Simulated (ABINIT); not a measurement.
## Geometry relaxation, with input and output: Sb (part 1 of 3)

System: Sb (2 atoms in the cell).
Method: Kohn-Sham DFT of a periodic cell, PBE, JTH PAW PBE v2.0, no spin polarisation (ABINIT 10.8.3).

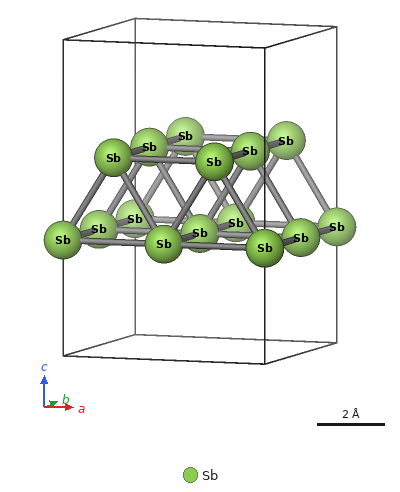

Fig. 1: The starting structure (ball-and-stick view of the 2 × 2 repeat of the cell, with the vacuum cut short, seen slightly off an axis). An atom can appear more than once, as a periodic image.

**The input**
```
pp_dirpath "./"
pseudos "Sb.GGA_PBE-JTH.xml"

acell 3.23056 3.1098 31.36 Angstrom
rprim
     1.0000000000     0.0000000000     0.0000000000
     0.0000000000     1.0000000000     0.0000000000
     0.0000000000     0.0000000000     1.0000000000
ntypat 1
znucl 51
natom 2
typat 1 1
xcart
     0.0000000000     0.0000000000     7.7264768000
     1.6152800000     0.0000000000    10.2735360000 Angstrom
chkprim 0
chksymtnons 0
tolsym 1.0e-6

ecut 16.0
pawecutdg 32.0
pawxcdev 0

kptopt 1
ngkpt 8 9 1
nshiftk 1
shiftk 0.0 0.0 0.0

ixc 11

nband 19
occopt 3
tsmear 0.00183747

nstep 120
tolvrs 1.0e-9

iomode 3
prtwf 0
prtden 0
prteig 0
prtebands 0
prtvol 2

ionmov 22
ntime 60
tolmxf 0.0005
```

Hardware: 4 threads of Arm Neoverse V2, 24 GiB of memory available, shared host.

Launched with:
```bash
mpirun --bind-to none -np 4 abinit run.abi > log 2>&1
```

**The program's output**
```
.Version 10.8.3 of ABINIT
 Symmetries : space group Pm m a (# 51); Bravais oP (primitive ortho.)
================================================================================
 Values of the parameters that define the memory need of the present run
     intxc =       0    ionmov =      22      iscf =      17    lmnmax =      18
     lnmax =       6     mgfft =     216  mpssoang =       3    mqgrid =   15091
     natom =       2  nloc_mem =       2    nspden =       1   nspinor =       1
    nsppol =       1      nsym =       8    n1xccc =       1    ntypat =       1
    occopt =       3   xclevel =       2
       mpw =        6557          nfft =      124416          nkpt =          25
Pmy_natom=         1
 PAW method is used; the additional fine FFT grid is defined by:
   mgfftf=       320    nfftf =    307200
================================================================================
================================================================================

--------------------------------------------------------------------------------
------------- Echo of variables that govern the present computation ------------
--------------------------------------------------------------------------------
 -outvars: echo values of preprocessed input variables --------
            acell      6.1048736333E+00  5.8766703063E+00  5.9261811308E+01 Bohr
              amu      1.21753000E+02
          chkprim           0
      chksymtnons           0
             ecut      1.60000000E+01 Hartree
           ionmov          22
              ixc          11
         kptrlatt        8    0    0      0    9    0      0    0    1
          kptrlen      4.88389891E+01
            natom           2
            nband          19
            ngfft          24      24     216
          ngfftdg          32      30     320
             nkpt          25
            nstep         120
             nsym           8
            ntime          60
           ntypat           1
           occopt           3
        pawecutdg      3.20000000E+01 Hartree
         pawxcdev           0
           prtden           0
        prtebands           0
           prteig           0
           prtvol           2
            prtwf           0
          spgroup          51
           tolmxf      5.00000000E-04
           tolsym      1.00000000E-06
           tolvrs      1.00000000E-09
           tsmear      1.83747000E-03 Hartree
            typat      1  1
           useylm           1
           xangst      0.0000000000E+00  0.0000000000E+00  7.7264768000E+00
                       1.6152800000E+00  0.0000000000E+00  1.0273536000E+01
            xcart      0.0000000000E+00  0.0000000000E+00  1.4600925070E+01
                       3.0524368167E+00  0.0000000000E+00  1.9414169385E+01
             xred      0.0000000000E+00  0.0000000000E+00  2.4638000000E-01
                       5.0000000000E-01  0.0000000000E+00  3.2760000000E-01
            znucl       51.00000

================================================================================

 chkinp: Checking input parameters for consistency.

================================================================================
== DATASET  1 ==================================================================

--- !DatasetInfo
iteration_state: {dtset: 1, }
dimensions: {natom: 2, nkpt: 25, mband: 19, nsppol: 1, nspinor: 1, nspden: 1, mpw: 6557, }
cutoff_energies: {ecut:  16.0, pawecutdg:  32.0, }
electrons: {nelect:   3.00000000E+01, charge:   0.00000000E+00, occopt:   3.00000000E+00, tsmear:   1.83747000E-03, }
meta: {optdriver: 0, ionmov: 22, optcell: 0, iscf: 17, paral_kgb: 0, }
...

 Exchange-correlation functional for the present dataset will be:
  GGA: Perdew-Burke-Ernzerhof functional - ixc=11
  J.P.Perdew, K.Burke, M.Ernzerhof, PRL 77, 3865 (1996)

 Real(R)+Recip(G) space primitive vectors, cartesian coordinates (Bohr,Bohr^-1):
 R(1)=  6.1048736  0.0000000  0.0000000  G(1)=  0.1638036  0.0000000  0.0000000
 R(2)=  0.0000000  5.8766703  0.0000000  G(2)=  0.0000000  0.1701644  0.0000000
 R(3)=  0.0000000  0.0000000 59.2618113  G(3)=  0.0000000  0.0000000  0.0168743
 Unit cell volume ucvol=  2.1260963E+03 bohr^3
 Angles (23,13,12)=  9.00000000E+01  9.00000000E+01  9.00000000E+01 degrees

 Coarse grid specifications (used for wave-functions):

 getcut: wavevector=  0.0000  0.0000  0.0000  ngfft=  24  24 216
         ecut(hartree)=     16.000   => boxcut(ratio)=   2.02420

 Fine grid specifications (used for densities):

 getcut: wavevector=  0.0000  0.0000  0.0000  ngfft=  32  30 320
         ecut(hartree)=     32.000   => boxcut(ratio)=   2.00470

--- Pseudopotential description ------------------------------------------------
- pspini: atom type   1  psp file is ./Sb.GGA_PBE-JTH.xml
 Pseudopotential format is: paw10
 basis_size (lnmax)=  6 (lmn_size= 18), orbitals=   0   0   1   1   2   2
 Spheres core radius: rc_sph= 2.40089151
 Shapefunction is BESSEL type: shapef(r,l)=aa(1,l)*jl(q(1,l)*r)+aa(2,l)*jl(q(2,l)*r)
 Radius for shape functions =  2.00542650
 Compensation charge density is not taken into account in XC energy/potential

   1.53505782E+03                                ecore*ucvol(ha*bohr**3)
--------------------------------------------------------------------------------

================================================================================

=== [ionmov=22] Limited-memory Broyden-Fletcher-Goldfarb-Shanno method
================================================================================

--- Iteration: ( 1/60) Internal Cycle: (1/1)
--------------------------------------------------------------------------------

---SELF-CONSISTENT-FIELD CONVERGENCE--------------------------------------------

--- !BeginCycle
iteration_state: {dtset: 1, itime: 1, icycle: 1, }
solver: {iscf: 17, nstep: 120, nline: 4, wfoptalg: 10, }
tolerances: {tolvrs: 1.00E-09, }
...

     iter   Etot(hartree)      deltaE(h)  residm     nres2
 ETOT  1  -164.74265964494    -1.647E+02 1.308E+00 3.993E-01
 ETOT  2  -165.21205652378    -4.694E-01 6.344E-03 8.929E-02
 ETOT  3  -165.21104374623     1.013E-03 2.464E-03 2.540E-02
 ETOT  4  -165.21049719984     5.465E-04 1.020E-03 4.242E-03
 ETOT  5  -165.21033430183     1.629E-04 2.204E-04 2.446E-03
 ETOT  6  -165.21017889094     1.554E-04 1.758E-03 1.175E-03
 ETOT  7  -165.21010214580     7.675E-05 1.067E-03 7.187E-04
 ETOT  8  -165.21001542964     8.672E-05 2.095E-03 3.115E-04
 ETOT  9  -165.21001623679    -8.072E-07 4.409E-04 2.498E-04
 ETOT 10  -165.20999913512     1.710E-05 1.620E-04 1.383E-04
 ETOT 11  -165.21000157077    -2.436E-06 5.861E-05 1.032E-04
 ETOT 12  -165.21000043705     1.134E-06 5.560E-05 6.812E-05
 ETOT 13  -165.21000266534    -2.228E-06 4.753E-05 4.827E-05
 ETOT 14  -165.21000116360     1.502E-06 2.319E-04 3.625E-05
 ETOT 15  -165.20999932652     1.837E-06 4.727E-04 2.636E-05
 ETOT 16  -165.20999677436     2.552E-06 1.809E-03 2.070E-05
 ETOT 17  -165.20999315256     3.622E-06 2.050E-03 1.574E-05
 ETOT 18  -165.20998872935     4.423E-06 1.012E-03 1.209E-05
 ETOT 19  -165.20998585610     2.873E-06 2.497E-04 9.090E-06
 ETOT 20  -165.20998497737     8.787E-07 5.326E-05 7.941E-06
 ETOT 21  -165.20998439349     5.839E-07 2.441E-05 6.583E-06
 ETOT 22  -165.20998399513     3.984E-07 7.069E-06 5.996E-06
 ETOT 23  -165.20998374404     2.511E-07 2.395E-02 5.659E-06
 ETOT 24  -165.20998348292     2.611E-07 2.855E-02 5.347E-06
 ETOT 25  -165.20998304125     4.417E-07 1.453E-04 4.801E-06
 ETOT 26  -165.20998271494     3.263E-07 6.107E-06 4.354E-06
 ETOT 27  -165.20998229545     4.195E-07 2.145E-06 3.546E-06
 ETOT 28  -165.20998221182     8.363E-08 1.761E-05 2.472E-06
 ETOT 29  -165.20998310599    -8.942E-07 2.391E-05 1.456E-06
 ETOT 30  -165.20998468394    -1.578E-06 4.079E-05 7.022E-07
 ETOT 31  -165.20998633288    -1.649E-06 3.378E-05 2.912E-07
 ETOT 32  -165.20998735611    -1.023E-06 3.061E-05 1.399E-07
 ETOT 33  -165.20998837607    -1.020E-06 2.469E-05 4.798E-08
 ETOT 34  -165.20998887102    -4.949E-07 3.164E-05 2.625E-08
 ETOT 35  -165.20998956905    -6.980E-07 9.732E-05 9.215E-09
 ETOT 36  -165.20998989004    -3.210E-07 1.563E-04 4.406E-09
 ETOT 37  -165.20998989116    -1.120E-09 1.707E-04 6.363E-09
 ETOT 38  -165.20998983999     5.117E-08 2.816E-05 8.685E-09
 ETOT 39  -165.20998984459    -4.600E-09 6.529E-04 8.237E-09
 ETOT 40  -165.20998989224    -4.765E-08 1.330E-04 5.303E-09
 ETOT 41  -165.20998997641    -8.416E-08 2.027E-05 1.554E-09
 ETOT 42  -165.20998999126    -1.485E-08 1.716E-05 9.969E-10

 At SCF step   42       nres2   =  9.97E-10 < tolvrs=  1.00E-09 =>converged.

 Cartesian components of stress tensor (hartree/bohr^3)
  sigma(1 1)= -2.23870580E-05  sigma(3 2)=  0.00000000E+00
  sigma(2 2)= -4.06047077E-06  sigma(3 1)=  0.00000000E+00
  sigma(3 3)= -2.88432126E-06  sigma(2 1)=  0.00000000E+00

--- !ResultsGS
iteration_state: {dtset: 1, itime: 1, icycle: 1, }
comment   : Summary of ground state results
lattice_vectors:
- [  6.1048736,   0.0000000,   0.0000000, ]
- [  0.0000000,   5.8766703,   0.0000000, ]
- [  0.0000000,   0.0000000,  59.2618113, ]
lattice_lengths: [   6.10487,    5.87667,   59.26181, ]
lattice_angles: [ 90.000,  90.000,  90.000, ] # degrees, (23, 13, 12)
lattice_volume:   2.1260963E+03
convergence: {deltae: -1.485E-08, res2:  9.969E-10, residm:  1.716E-05, diffor: null, }
etotal    :  -1.65209990E+02
entropy   :   0.00000000E+00
fermie    :  -6.73646637E-02
cartesian_stress_tensor: # hartree/bohr^3
- [ -2.23870580E-05,   0.00000000E+00,   0.00000000E+00, ]
- [  0.00000000E+00,  -4.06047077E-06,   0.00000000E+00, ]
- [  0.00000000E+00,   0.00000000E+00,  -2.88432126E-06, ]
pressure_GPa:   2.8766E-01
xred      :
- [  0.0000E+00,   0.0000E+00,   2.4638E-01, Sb]
- [  5.0000E-01,   0.0000E+00,   3.2760E-01, Sb]
cartesian_forces: # hartree/bohr
- [ -0.00000000E+00,  -1.34236032E-31,  -1.10008139E-03, ]
- [ -0.00000000E+00,   1.34236032E-31,   1.10008139E-03, ]
force_length_stats: {min:   1.10008139E-03, max:   1.10008139E-03, mean:   1.10008139E-03, }
...

 Integrated electronic density in atomic spheres:
 ------------------------------------------------
 Atom  Sphere_radius  Integrated_density
    1        2.40089         12.40118939
    2        2.40089         12.40169158

---OUTPUT-----------------------------------------------------------------------

 Cartesian coordinates (xcart) [bohr]
  0.00000000000000E+00  0.00000000000000E+00  1.46009250701804E+01
  3.05243681665632E+00  0.00000000000000E+00  1.94141693846541E+01
 Reduced coordinates (xred)
  0.00000000000000E+00  0.00000000000000E+00  2.46380000000000E-01
  5.00000000000000E-01  0.00000000000000E+00  3.27600000000000E-01
 Cartesian forces (fcart) [Ha/bohr]; max,rms= 1.10008E-03 6.35132E-04 (free atoms)
 -0.00000000000000E+00 -1.34236032327503E-31 -1.10008138589803E-03
 -0.00000000000000E+00  1.34236032327503E-31  1.10008138589803E-03
 Gradient of E wrt nuclear positions in reduced coordinates (gred)
  0.00000000000000E+00  7.88860905221012E-31  6.51928155150468E-02
 -0.00000000000000E+00 -7.88860905221012E-31 -6.51928155150468E-02
 Total energy (etotal) [Ha]= -1.65209989991256E+02

--- Iteration: ( 2/60) Internal Cycle: (1/1)
--------------------------------------------------------------------------------

---SELF-CONSISTENT-FIELD CONVERGENCE--------------------------------------------

--- !BeginCycle
iteration_state: {dtset: 1, itime: 2, icycle: 1, }
solver: {iscf: 17, nstep: 120, nline: 4, wfoptalg: 10, }
tolerances: {tolvrs: 1.00E-09, }
...

     iter   Etot(hartree)      deltaE(h)  residm     nres2
 ETOT  1  -165.20999345449    -1.652E+02 1.184E-05 2.728E-04
 ETOT  2  -165.20999235989     1.095E-06 9.615E-06 2.144E-05
 ETOT  3  -165.20999230223     5.766E-08 7.837E-06 5.549E-07
 ETOT  4  -165.20999231178    -9.549E-09 7.181E-06 7.490E-08
 ETOT  5  -165.20999231219    -4.035E-10 5.791E-06 1.532E-08
 ETOT  6  -165.20999231219    -4.860E-12 5.270E-06 9.786E-10

 At SCF step    6       nres2   =  9.79E-10 < tolvrs=  1.00E-09 =>converged.

 Cartesian components of stress tensor (hartree/bohr^3)
  sigma(1 1)= -2.10482276E-05  sigma(3 2)=  0.00000000E+00
  sigma(2 2)= -2.90296207E-06  sigma(3 1)=  0.00000000E+00
  sigma(3 3)= -1.45195641E-06  sigma(2 1)=  0.00000000E+00

--- !ResultsGS
iteration_state: {dtset: 1, itime: 2, icycle: 1, }
comment   : Summary of ground state results
lattice_vectors:
- [  6.1048736,   0.0000000,   0.0000000, ]
- [  0.0000000,   5.8766703,   0.0000000, ]
- [  0.0000000,   0.0000000,  59.2618113, ]
lattice_lengths: [   6.10487,    5.87667,   59.26181, ]
lattice_angles: [ 90.000,  90.000,  90.000, ] # degrees, (23, 13, 12)
lattice_volume:   2.1260963E+03
convergence: {deltae: -4.860E-12, res2:  9.786E-10, residm:  5.270E-06, diffor: null, }
etotal    :  -1.65209992E+02
entropy   :   0.00000000E+00
fermie    :  -6.74775867E-02
cartesian_stress_tensor: # hartree/bohr^3
- [ -2.10482276E-05,   0.00000000E+00,   0.00000000E+00, ]
- [  0.00000000E+00,  -2.90296207E-06,   0.00000000E+00, ]
- [  0.00000000E+00,   0.00000000E+00,  -1.45195641E-06, ]
pressure_GPa:   2.4913E-01
xred      :
- [  0.0000E+00,  -2.2842E-32,   2.4636E-01, Sb]
- [  5.0000E-01,   2.2842E-32,   3.2762E-01, Sb]
cartesian_forces: # hartree/bohr
- [ -4.13498305E-29,  -1.09966158E-27,  -9.84145514E-04, ]
- [  4.13498305E-29,   1.09966158E-27,   9.84145514E-04, ]
force_length_stats: {min:   9.84145514E-04, max:   9.84145514E-04, mean:   9.84145514E-04, }
...

 Integrated electronic density in atomic spheres:
```

Cost: the PBE relaxation behind this (2 atoms in its input) needed 2.2 min of wall time on 4 MPI ranks of Arm Neoverse V2. The machine was shared, so the time is rough.
